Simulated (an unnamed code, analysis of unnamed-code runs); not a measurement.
**60-degree jump of the V_K centre in LiF: migration barrier, PBE**

How near does this set-up come to the measured migration barrier? Subject: 60-degree jump of the V_K centre in LiF. Set-up: PBE, 64-site cell, PBE lattice, 420 eV, k: the single point 1/4 1/4 1/4, one image. The model is a cell of 64 host atoms. The barrier is the energy of the highest image of a climbing band over the relaxed site that the atom leaves.

Measured beforehand: Migration barrier: 0.28 eV, by EPR (quoted in “Dependence of polaron migration barriers on the fraction of Fock exchange in hybrid functionals: A systematic study of Vk centers in alkali halides”, 2023, A. S. Tygesen, J. H. Chang, J. M. García-Lastra, quoting earlier work (1979)).

Method: plane-wave PAW DFT, PBE; relaxation of all atoms of a defect supercell, in the unnamed code.

**1. Starting point**

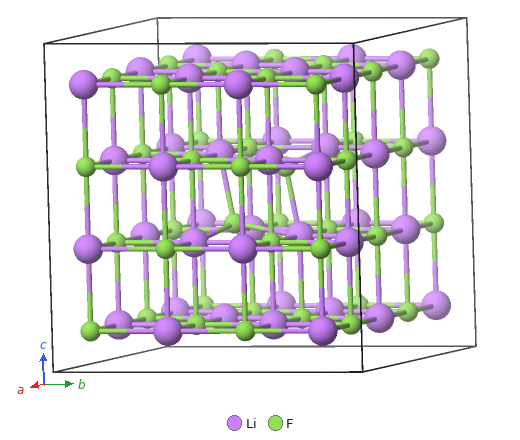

The cell as given, slightly off an axis (lithium purple, fluorine green). Some periodic images of atoms are drawn too.

The cell holds 64 atoms: 32 Li and 32 F. Cell: a = 8.134 Å, b = 8.134 Å, c = 8.134 Å, α = 90.0°, β = 90.0°, γ = 90.0°. It derives from LiF (space group Fm-3m). Nearest the centre at fractional (0.250, 0.375, 0.375): F8 at 0.99 Å, F31 at 0.99 Å, Li19 at 1.44 Å, Li12 at 1.44 Å, F21 at 2.49 Å, Li25 at 2.49 Å, F14 at 2.49 Å, Li2 at 2.49 Å. The cell carries charge +1.

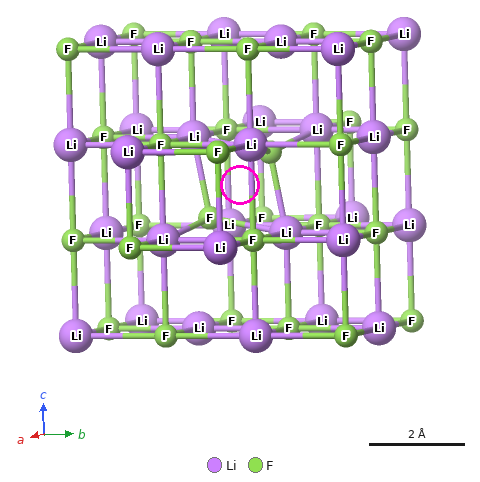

The atoms within 5 Å of the centre. A ring marks the centre wherever it is empty.

The host's primitive cell comes from a first run (plane-wave PAW DFT, PBE; relaxation of the host's cell and atoms): vectors of 2.876, 2.876 and 2.876 Å. That is 8.41 Å³ an atom, 2.9 % over the diffraction cell's volume. The supercell is built on it.

**2. Relaxation, charge +1**

A barrier counts from a true minimum, so both ends of the jump are relaxed first.

The input, start/input.yaml:

```yaml
relax:
  f_tol: 0.02
  max_steps: 80
  escape_saddle: false
crystal:
  lattice:
    - [8.13425752, 0.0, 0.0]
    - [0.0, 8.13425752, 0.0]
    - [0.0, 0.0, 8.13425752]
  atoms:
    - { symbol: Li, position: [0.0, 0.0, 0.0] }
    - { symbol: Li, position: [0.0, 0.25, 0.25] }
    - { symbol: Li, position: [0.25, 0.0, 0.25] }
    - { symbol: Li, position: [0.25, 0.25, 0.0] }
    - { symbol: F, position: [0.0, 0.0, 0.25] }
    - { symbol: F, position: [0.0, 0.25, 0.0] }
    - { symbol: F, position: [0.25, 0.0, 0.0] }
    - { symbol: F, position: [0.25, 0.289044744, 0.289044744] }
    - { symbol: Li, position: [0.0, 0.0, 0.5] }
    - { symbol: Li, position: [0.0, 0.25, 0.75] }
    - { symbol: Li, position: [0.25, 0.0, 0.75] }
    - { symbol: Li, position: [0.25, 0.25, 0.5] }
    - { symbol: F, position: [0.0, 0.0, 0.75] }
    - { symbol: F, position: [0.0, 0.25, 0.5] }
    - { symbol: F, position: [0.25, 0.0, 0.5] }
    - { symbol: F, position: [0.25, 0.25, 0.75] }
    - { symbol: Li, position: [0.0, 0.5, 0.0] }
    - { symbol: Li, position: [0.0, 0.75, 0.25] }
    - { symbol: Li, position: [0.25, 0.5, 0.25] }
    - { symbol: Li, position: [0.25, 0.75, 0.0] }
    - { symbol: F, position: [0.0, 0.5, 0.25] }
    - { symbol: F, position: [0.0, 0.75, 0.0] }
    - { symbol: F, position: [0.25, 0.5, 0.0] }
    - { symbol: F, position: [0.25, 0.75, 0.25] }
    - { symbol: Li, position: [0.0, 0.5, 0.5] }
    - { symbol: Li, position: [0.0, 0.75, 0.75] }
    - { symbol: Li, position: [0.25, 0.5, 0.75] }
    - { symbol: Li, position: [0.25, 0.75, 0.5] }
    - { symbol: F, position: [0.0, 0.5, 0.75] }
    - { symbol: F, position: [0.0, 0.75, 0.5] }
    - { symbol: F, position: [0.25, 0.460955256, 0.460955256] }
    - { symbol: F, position: [0.25, 0.75, 0.75] }
    - { symbol: Li, position: [0.5, 0.0, 0.0] }
    - { symbol: Li, position: [0.5, 0.25, 0.25] }
    - { symbol: Li, position: [0.75, 0.0, 0.25] }
    - { symbol: Li, position: [0.75, 0.25, 0.0] }
    - { symbol: F, position: [0.5, 0.0, 0.25] }
    - { symbol: F, position: [0.5, 0.25, 0.0] }
    - { symbol: F, position: [0.75, 0.0, 0.0] }
    - { symbol: F, position: [0.75, 0.25, 0.25] }
    - { symbol: Li, position: [0.5, 0.0, 0.5] }
    - { symbol: Li, position: [0.5, 0.25, 0.75] }
    - { symbol: Li, position: [0.75, 0.0, 0.75] }
    - { symbol: Li, position: [0.75, 0.25, 0.5] }
    - { symbol: F, position: [0.5, 0.0, 0.75] }
    - { symbol: F, position: [0.5, 0.25, 0.5] }
    - { symbol: F, position: [0.75, 0.0, 0.5] }
    - { symbol: F, position: [0.75, 0.25, 0.75] }
    - { symbol: Li, position: [0.5, 0.5, 0.0] }
    - { symbol: Li, position: [0.5, 0.75, 0.25] }
    - { symbol: Li, position: [0.75, 0.5, 0.25] }
    - { symbol: Li, position: [0.75, 0.75, 0.0] }
    - { symbol: F, position: [0.5, 0.5, 0.25] }
    - { symbol: F, position: [0.5, 0.75, 0.0] }
    - { symbol: F, position: [0.75, 0.5, 0.0] }
    - { symbol: F, position: [0.75, 0.75, 0.25] }
    - { symbol: Li, position: [0.5, 0.5, 0.5] }
    - { symbol: Li, position: [0.5, 0.75, 0.75] }
    - { symbol: Li, position: [0.75, 0.5, 0.75] }
    - { symbol: Li, position: [0.75, 0.75, 0.5] }
    - { symbol: F, position: [0.5, 0.5, 0.75] }
    - { symbol: F, position: [0.5, 0.75, 0.5] }
    - { symbol: F, position: [0.75, 0.5, 0.5] }
    - { symbol: F, position: [0.75, 0.75, 0.75] }
total_charge: 1
basis:
  ecutwfc: 420
  xc_grid: 2
hamiltonian:
  xc: pbe
kpoints:
  mp_grid: { grid: [1, 1, 1], shift: [0.25, 0.25, 0.25] }
magnetization:
  spin_polarized: true
  initial_magnetization: 1
  spin_locking: { lock_magnetization: hard }
scf:
  occupations: { method: fermi_dirac, width: 0.01 }
  max_iter: 120
output:
  forces: true
checkpoint:
  write: "../start.run"
  compress: false
  write_wavefunctions: true
  write_every: 100000
```

The run is started by

```sh
$ dft run input.yaml --threads 2 --pin off --max-ram 3768MiB --backend cpu --events-out ev --progress --plain --runs-dir out
```

Numbers of over 12 decimals in the logs are rounded to 6 here.

What it wrote:

```text
[... repeated set-up lines and file paths are left out, and long positions are rounded to six places ...]
Engine: dft, aarch64-unknown-linux-gnu
Pseudopotentials: kind: paw
Pseudopotential: Li, paw, valence charge 3, recommended cutoff 420 eV (normal), Li.paw
Pseudopotential: F, paw, valence charge 7, recommended cutoff 420 eV (normal), F.paw
Functional definition: PBE
  parameter kappa = 0.804
  parameter beta = 0.066725
  exchange = pbe_x(kappa = kappa, mu = beta*pi^2/3)
  correlation = pbe_c(beta = beta)
Crystal: 64 atoms, lattice volume = 538.212 Å³
Basis set: ecut = 420 eV, 10443 PW (Γ), exchange–correlation on 120×120×120 points (8 copies of the dense FFT grid, shifted against one another)
Bands: 224, of which v1, the nominal top of the filled ones, is band 160 counted from 1 (159 counted from 0)
Symmetry: 4 space group operations
k-points: 1
Non-local potential: Li, projectors of the file, l = 0: 3, l = 1: 2, l = 2: 1
Non-local potential: F, projectors of the file, l = 0: 2, l = 1: 2, l = 2: 1
PAW form: soft (Blöchl's): semilocal exchange-correlation on the pseudo side does not see the compensation charge
PAW one-centre angular grid: Li, 110 points (default); XC on 64 Gauss nodes
PAW one-centre angular grid: F, 110 points (default); XC on 64 Gauss nodes
Initial density: superposition of atomic densities (chi_scale 0.1, normalization cell, long waves kept (reshape's long-wave potential 0.10 eV rms))
Starting moments: Σ|m| = 1 μB on 64 of 64 sites
Initial wavefunctions: pseudopotential atomic-orbital guess
Functional: x = pbe(κ = 0.804, μ = 0.219515), c = pbe(β = 0.066725)
SCF iter   1: F=—  HF=-32516.856729 eV  |F-HF|=—  |Δ(HF+E_count)|=         —  Δρ=4.00e-2 (↑2.70e-2 ↓4.00e-2)  dr2=1.30e1  dr2_m=1.02e0  M=1.000 μB ∫|m|=1.044 μB  β_m=0.30  ethr=3.10e-3  ⟨swp⟩=6.0  Hψ=1930  notcnv=0  defer=44
preconditioner: auto → Resta (q_TF=auto, 2.501 Å⁻¹)  ε∞=2.8  [insulator: Δε(μ)=0.965 eV  Ē_g=19.108 eV  σ=0.010 eV  W_gap=1.00  n_scr=146 (ndim 8)  ℏωp=25.6 eV  f_vac=0.000  D(μ)=0.00/eV (n_scr^D=0)  ε∞_Penn≈2.8]
spin=Collinear: Resta preconditioning applied to the charge; magnetization (m = ρ↑ − ρ↓) channel mixes plain (no charge-response kernel on spin).
SCF iter   2: F=—  HF=-32516.546483 eV  |F-HF|=—  |Δ(HF+E_count)|=   3.10e-1  Δρ=2.62e-2 (↑2.09e-2 ↓2.62e-2)  dr2=6.79e0  dr2_m=1.22e-1  M=1.000 μB ∫|m|=1.031 μB  β_m=0.38  ethr=3.10e-3  ⟨swp⟩=2.0  Hψ=724  notcnv=0  defer=112
SCF iter   3: F=—  HF=-32516.981248 eV  |F-HF|=—  |Δ(HF+E_count)|=   4.35e-1  Δρ=2.70e-2 (↑1.45e-2 ↓2.70e-2)  dr2=5.42e0  dr2_m=6.46e-1  M=1.000 μB ∫|m|=1.074 μB  β_m=0.27  ethr=2.13e-3  ⟨swp⟩=2.0  Hψ=724  notcnv=0  defer=112
SCF iter   4: F=—  HF=-32516.682531 eV  |F-HF|=—  |Δ(HF+E_count)|=   2.99e-1  Δρ=1.16e-2 (↑7.26e-3 ↓1.16e-2)  dr2=1.44e0  dr2_m=6.98e-2  M=1.000 μB ∫|m|=1.048 μB  β_m=0.44  ethr=1.70e-3  ⟨swp⟩=2.0  Hψ=629  notcnv=0  defer=112
SCF iter   5: F=—  HF=-32516.737119 eV  |F-HF|=—  |Δ(HF+E_count)|=   5.46e-2  Δρ=1.12e-2 (↑1.97e-3 ↓1.12e-2)  dr2=6.67e-1  dr2_m=1.51e-1  M=1.000 μB ∫|m|=1.088 μB  β_m=0.63  ethr=4.52e-4  ⟨swp⟩=2.0  Hψ=628  notcnv=0  defer=112
SCF iter   6: F=—  HF=-32516.774043 eV  |F-HF|=—  |Δ(HF+E_count)|=   3.69e-2  Δρ=8.10e-3 (↑1.01e-3 ↓8.10e-3)  dr2=4.85e-1  dr2_m=7.95e-2  M=1.000 μB ∫|m|=1.068 μB  β_m=0.57  ethr=2.09e-4  ⟨swp⟩=2.0  Hψ=448  notcnv=0  defer=112
SCF iter   7: F=—  HF=-32516.781902 eV  |F-HF|=—  |Δ(HF+E_count)|=   7.86e-3  Δρ=4.96e-3 (↑7.09e-4 ↓4.96e-3)  dr2=1.90e-1  dr2_m=2.84e-2  M=1.000 μB ∫|m|=1.063 μB  β_m=0.32  ethr=1.52e-4  ⟨swp⟩=2.0  Hψ=428  notcnv=0  defer=112
SCF iter   8: F=—  HF=-32516.783442 eV  |F-HF|=—  |Δ(HF+E_count)|=   1.54e-3  Δρ=1.10e-3 (↑3.16e-4 ↓1.10e-3)  dr2=6.93e-3  dr2_m=1.49e-3  M=1.000 μB ∫|m|=1.062 μB  β_m=0.32  ethr=5.96e-5  ⟨swp⟩=2.0  Hψ=352  notcnv=0  defer=112
SCF iter   9: F=—  HF=-32516.786103 eV  |F-HF|=—  |Δ(HF+E_count)|=   2.66e-3  Δρ=4.04e-3 (↑1.96e-4 ↓4.04e-3)  dr2=1.11e-1  dr2_m=1.95e-2  M=1.000 μB ∫|m|=1.062 μB  β_m=0.32  ethr=2.17e-6  ⟨swp⟩=2.0  Hψ=570  notcnv=0  defer=112
SCF iter  10: F=—  HF=-32516.784815 eV  |F-HF|=—  |Δ(HF+E_count)|=   1.29e-3  Δρ=6.52e-4 (↑1.12e-4 ↓6.52e-4)  dr2=2.58e-3  dr2_m=5.57e-4  M=1.000 μB ∫|m|=1.062 μB  β_m=0.19  ethr=2.17e-6  ⟨swp⟩=2.0  Hψ=351  notcnv=0  defer=112
SCF iter  11: F=—  HF=-32516.784721 eV  |F-HF|=—  |Δ(HF+E_count)|=   9.48e-5  Δρ=2.65e-4 (↑7.53e-5 ↓2.65e-4)  dr2=1.07e-3  dr2_m=7.04e-5  M=1.000 μB ∫|m|=1.061 μB  β_m=0.30  ethr=8.10e-7  ⟨swp⟩=1.5  Hψ=337  notcnv=0  defer=112
SCF iter  12: F=—  HF=-32516.784677 eV  |F-HF|=—  |Δ(HF+E_count)|=   4.37e-5  Δρ=4.59e-4 (↑5.50e-5 ↓4.59e-4)  dr2=1.71e-3  dr2_m=2.46e-4  M=1.000 μB ∫|m|=1.061 μB  β_m=0.47  ethr=3.36e-7  ⟨swp⟩=1.0  Hψ=336  notcnv=0  defer=112
SCF iter  13: F=—  HF=-32516.784604 eV  |F-HF|=—  |Δ(HF+E_count)|=   7.27e-5  Δρ=4.25e-5 (↑2.08e-5 ↓4.25e-5)  dr2=6.40e-5  dr2_m=1.73e-6  M=1.000 μB ∫|m|=1.061 μB  β_m=0.54  ethr=3.36e-7  ⟨swp⟩=1.0  Hψ=336  notcnv=0  defer=112
SCF iter  14: F=—  HF=-32516.784593 eV  |F-HF|=—  |Δ(HF+E_count)|=   1.14e-5  Δρ=3.16e-5 (↑1.47e-5 ↓3.16e-5)  dr2=1.73e-5  dr2_m=9.55e-7  M=1.000 μB ∫|m|=1.061 μB  β_m=0.55  ethr=2.01e-8  ⟨swp⟩=3.0  Hψ=561  notcnv=0  defer=112
SCF iter  15: F=—  HF=-32516.784589 eV  |F-HF|=—  |Δ(HF+E_count)|=   4.00e-6  Δρ=1.28e-5 (↑6.56e-6 ↓1.28e-5)  dr2=3.02e-6  dr2_m=1.66e-7  M=1.000 μB ∫|m|=1.061 μB  β_m=0.66  ethr=3.13e-9  ⟨swp⟩=3.0  Hψ=958  notcnv=0
SCF iter  16: F=-32516.784588 eV  HF=-32516.784589 eV  |F-HF|=5.21e-7  |Δ(HF+E_count)|=   7.96e-8  Δρ=6.64e-6 (↑3.57e-6 ↓6.64e-6)  dr2=9.00e-7  dr2_m=4.25e-8  M=1.000 μB ∫|m|=1.061 μB  ethr=9.46e-10  ⟨swp⟩=2.0  Hψ=775  notcnv=0
SCF 1 converged in 16 iterations: F = -32516.784588 eV  dr2 = 9.00e-7
  greatest PAW one-centre occupation: 1.000 electrons in one spin orbital (limit 2), on the Li atom at site 18 (counted from 0), in its partial waves of l = 0
relax step   1: F+E_penalty+E_count = -32516.78458816 eV  Δ(F+E_penalty+E_count) = +0.000e0 eV  max|allowed force component| = 2.562e0 eV/Å  Δτ_max = 0.0000 Å  (16 SCF iters, dr2 threshold 1.00e-5 eV, accepted)
[... the SCF cycles and remarks between the steps are left out from here to the last step ...]
relax step   2: F+E_penalty+E_count = -32517.49424975 eV  Δ(F+E_penalty+E_count) = -7.097e-1 eV  max|allowed force component| = 1.498e0 eV/Å  Δτ_max = 0.1003 Å  (13 SCF iters, dr2 threshold 1.00e-4 eV, accepted)
relax step   3: F+E_penalty+E_count = -32517.92758344 eV  Δ(F+E_penalty+E_count) = -4.333e-1 eV  max|allowed force component| = 3.818e-1 eV/Å  Δτ_max = 0.2000 Å  (13 SCF iters, dr2 threshold 1.00e-4 eV, accepted)
relax step   4: F+E_penalty+E_count = -32518.19459278 eV  Δ(F+E_penalty+E_count) = -2.670e-1 eV  max|allowed force component| = 2.595e-2 eV/Å  Δτ_max = 0.1463 Å  (13 SCF iters, dr2 threshold 9.47e-6 eV, accepted)
SCF iter   1: F=—  HF=-32518.197453 eV  |F-HF|=—  |Δ(HF+E_count)|=         —  Δρ=1.90e-3 (↑4.59e-4 ↓1.90e-3)  dr2=2.40e-2  dr2_m=4.03e-3  M=1.000 μB ∫|m|=1.061 μB  β_m=0.30  ethr=1.80e-5  ⟨swp⟩=5.0  Hψ=1120  notcnv=0  defer=112
SCF iter   2: F=—  HF=-32518.195862 eV  |F-HF|=—  |Δ(HF+E_count)|=   1.59e-3  Δρ=4.62e-4 (↑4.21e-4 ↓4.62e-4)  dr2=2.98e-3  dr2_m=1.22e-4  M=1.000 μB ∫|m|=1.060 μB  β_m=0.32  ethr=7.52e-6  ⟨swp⟩=2.0  Hψ=524  notcnv=0  defer=112
SCF iter   3: F=—  HF=-32518.195679 eV  |F-HF|=—  |Δ(HF+E_count)|=   1.84e-4  Δρ=2.91e-4 (↑2.67e-4 ↓2.91e-4)  dr2=1.47e-3  dr2_m=3.86e-5  M=1.000 μB ∫|m|=1.060 μB  β_m=0.52  ethr=9.34e-7  ⟨swp⟩=1.0  Hψ=336  notcnv=0  defer=112
SCF iter   4: F=—  HF=-32518.195632 eV  |F-HF|=—  |Δ(HF+E_count)|=   4.70e-5  Δρ=4.32e-4 (↑1.05e-4 ↓4.32e-4)  dr2=1.13e-3  dr2_m=1.82e-4  M=1.000 μB ∫|m|=1.060 μB  β_m=0.42  ethr=4.62e-7  ⟨swp⟩=2.0  Hψ=525  notcnv=0  defer=112
SCF iter   5: F=—  HF=-32518.195518 eV  |F-HF|=—  |Δ(HF+E_count)|=   1.13e-4  Δρ=2.10e-4 (↑5.27e-5 ↓2.10e-4)  dr2=1.54e-4  dr2_m=6.60e-5  M=1.000 μB ∫|m|=1.060 μB  β_m=0.43  ethr=3.55e-7  ⟨swp⟩=2.0  Hψ=397  notcnv=0  defer=112
SCF iter   6: F=—  HF=-32518.195519 eV  |F-HF|=—  |Δ(HF+E_count)|=   1.20e-6  Δρ=1.04e-4 (↑3.28e-5 ↓1.04e-4)  dr2=3.61e-5  dr2_m=1.86e-5  M=1.000 μB ∫|m|=1.060 μB  β_m=0.53  ethr=4.83e-8  ⟨swp⟩=1.5  Hψ=462  notcnv=0  defer=112
SCF iter   7: F=—  HF=-32518.196345 eV  |F-HF|=—  |Δ(HF+E_count)|=   8.26e-4  Δρ=2.20e-5 (↑1.13e-5 ↓2.20e-5)  dr2=3.88e-6  dr2_m=3.09e-7  M=1.000 μB ∫|m|=1.060 μB  β_m=0.49  ethr=1.13e-8  ⟨swp⟩=1.5  Hψ=432  notcnv=0  defer=112
SCF iter   8: F=—  HF=-32518.196345 eV  |F-HF|=—  |Δ(HF+E_count)|=   4.18e-7  Δρ=1.28e-5 (↑6.33e-6 ↓1.28e-5)  dr2=6.91e-7  dr2_m=1.61e-7  M=1.000 μB ∫|m|=1.060 μB  β_m=0.62  ethr=1.22e-9  ⟨swp⟩=2.0  Hψ=522  notcnv=0  defer=112
SCF iter   9: F=—  HF=-32518.196345 eV  |F-HF|=—  |Δ(HF+E_count)|=   6.11e-8  Δρ=4.51e-6 (↑1.56e-6 ↓4.51e-6)  dr2=1.20e-7  dr2_m=1.86e-8  M=1.000 μB ∫|m|=1.060 μB  β_m=0.62  ethr=2.17e-10  ⟨swp⟩=2.5  Hψ=537  notcnv=0  defer=112
SCF iter  10: F=-32518.196345 eV  HF=-32518.196345 eV  |F-HF|=9.01e-9  |Δ(HF+E_count)|=   2.77e-9  Δρ=1.44e-6 (↑8.66e-7 ↓1.44e-6)  dr2=1.76e-8  dr2_m=9.03e-10  M=1.000 μB ∫|m|=1.060 μB  ethr=3.13e-11  ⟨swp⟩=3.0  Hψ=939  notcnv=0
SCF 5 converged in 10 iterations: F = -32518.196345 eV  dr2 = 1.76e-8
relax step   5: F+E_penalty+E_count = -32518.19634472 eV  Δ(F+E_penalty+E_count) = -1.752e-3 eV  max|allowed force component| = 6.771e-3 eV/Å  Δτ_max = 0.0087 Å  (10 SCF iters, accepted)
NSCF: frozen V_eff on 1 k-points
the band table was solved once a step of the walk had ended and its energy, with any forces and stress, was formed, with the checks that follow a solve (1958 applications of the Hamiltonian). They found nothing against the state; [...]
SCF converged after 10 iterations
Stability checked in part: among states of this total moment the steps that led to this state did not find it unstable. No probe was made; neither looks for a lower state of another moment (fixed_total_moment; see scf.lower_state_search)
Magnetization: 1.0000 μB (160.0000 up, 159.0000 down)
Absolute magnetization: 1.0601 μB (∫|ρ↑−ρ↓|, with the PAW one-centre terms)
Spin contamination: 0.0002 ħ² per cell (⟨S²⟩ above its minimum at these occupations)
Per-site moments (μB) at R_I (Å): [(-0.000101276, 0.838317), (-0.000101265, 0.838266), (-0.000103206, 0.838220), [... 61 left out ...]
Free energy (F): -32518.196345 eV
Harris-Foulkes:  -32518.196345 eV  (|F-HF|=9.01e-9)
Internal energy: -32518.181922 eV  (E = F + TS)
E sigma→0 (E₀):  -32518.189133 eV
Entropy (-TS):   -0.014423 eV (-0.225 meV/atom)
Fermi energy:    0.688073 (↑ 5.344615, ↓ 0.688073) eV
--- Per-component energies (eV) ---
  E_band       = -3846.978069
  E_kinetic    = 7350.295181
  E_local      = -20756.135185  (includes V_loc(G=0)·N_el)
  E_nonlocal   = 1289.851827
  E_hartree    = 7272.694900
  E_xc         = -2924.978238
  E_vxc        = -3751.286731  (∫ρ·V_xc dr)
  E_paw        = -7093.355298  (= ΣΔE_a)
  E_vpaw       = -2525.164377  (= ΣTr[D̂ρ^β])
  E_aug_tail   = 0.071562  (compensation charges beyond the density's cutoff)
  E_ewald      = -17656.626671
  E_smearing   = -0.014423  (= −TS)
  E_closure    = 0.000000  (closes the sum)
  E_deformation_potential = 15.115856  (in the stress; not in F)
  Σ components = -32518.196345   (vs F -32518.196345, Δ=0.00e0)
--- Forces (eV/Å), atoms counted from 1 ---
  atom   1  Li    -0.00560545     0.00158124     0.00158124
  atom   2  Li     0.00578624    -0.00025945    -0.00025945
  [... 5 atoms left out ...]
  atom   8  F      0.00088940    -0.00108621    -0.00108621
  [... 3 atoms left out ...]
  atom  12  Li     0.00000000     0.00647390    -0.00647390
  [... 1 atom left out ...]
  atom  14  F     -0.00215318    -0.00049212     0.00192129
  [... 4 atoms left out ...]
  atom  19  Li     0.00000000    -0.00647390     0.00647390
  [... 1 atom left out ...]
  atom  21  F     -0.00215318     0.00192129    -0.00049212
  [... 3 atoms left out ...]
  atom  25  Li     0.00597380    -0.00077605    -0.00077605
  [... 5 atoms left out ...]
  atom  31  F     -0.00088940     0.00108621     0.00108621
  [... 21 atoms left out ...]
  atom  53  F      0.00215318     0.00049212    -0.00192129
  [... 3 atoms left out ...]
  atom  57  Li    -0.00578624     0.00025945     0.00025945
  [... 7 atoms left out ...]
  max |Σ_I F_I| component: 2.82e-18 eV/Å
--- Band table (eV) ---
  k-point 0 ↑: bands = ["-40.1350", "-40.1191", "-40.1188", "-40.1164", [... 216 left out ...] "18.3628", "18.3629", "18.3630", "18.6863"]
  k-point 0 ↓: bands = ["-40.1355", "-40.1196", "-40.1194", "-40.1170", [... 216 left out ...] "18.3674", "18.3675", "18.3676", "18.6932"]
--- Relaxed structure (5 steps of the walk, 5 accepted, 0 SCFs on fresh bases) ---
  F+E_penalty+E_count = -32518.19634472 eV   max|allowed force component| = 6.771e-3 eV/Å
  atoms:
    - { symbol: Li, position: [0.000158, -4.9054391697471795e-5, -4.905439169747181e-5] }
    - { symbol: Li, position: [-0.000171, 0.249957, 0.249957] }
    [... 5 atoms left out ...]
    - { symbol: F, position: [0.249989, 0.250016, 0.250016] }
    [... 3 atoms left out ...]
    - { symbol: Li, position: [0.25, 0.249819, 0.500181] }
    [... 1 atom left out ...]
    - { symbol: F, position: [-1.3699621572365681e-5, 0.249975, 0.499993] }
    [... 4 atoms left out ...]
    - { symbol: Li, position: [0.25, 0.500181, 0.249819] }
    [... 1 atom left out ...]
    - { symbol: F, position: [-1.3699621572365681e-5, 0.499993, 0.249975] }
    [... 3 atoms left out ...]
    - { symbol: Li, position: [-0.000159, 0.499979, 0.499979] }
    [... 5 atoms left out ...]
    - { symbol: F, position: [0.250011, 0.499984, 0.499984] }
    [... 21 atoms left out ...]
    - { symbol: F, position: [0.500014, 0.500025, 0.250007] }
    [... 3 atoms left out ...]
    - { symbol: Li, position: [0.500171, 0.500043, 0.500043] }
    [... 7 atoms left out ...]
```

It took 1.7 min on 2 threads of Arm Neoverse V2, shared host; peak memory 1.5 GiB; 3.2 min of CPU time.

[end of part 1 of 2]

[Logs are printed without paths, hosts, clocks, repeated set-up lines and the standing remarks that a program may print on its own settings, such as how far it seeks lower states.]

[Hosts, paths, dates, database ids (printed as entryN), source tags and the programs' standing remarks are cut or masked in the printed files.]

[For some hosts the program warned that the k-mesh of the response run may be too coarse for force constants and the static dielectric constant; such warnings are not shown here.]
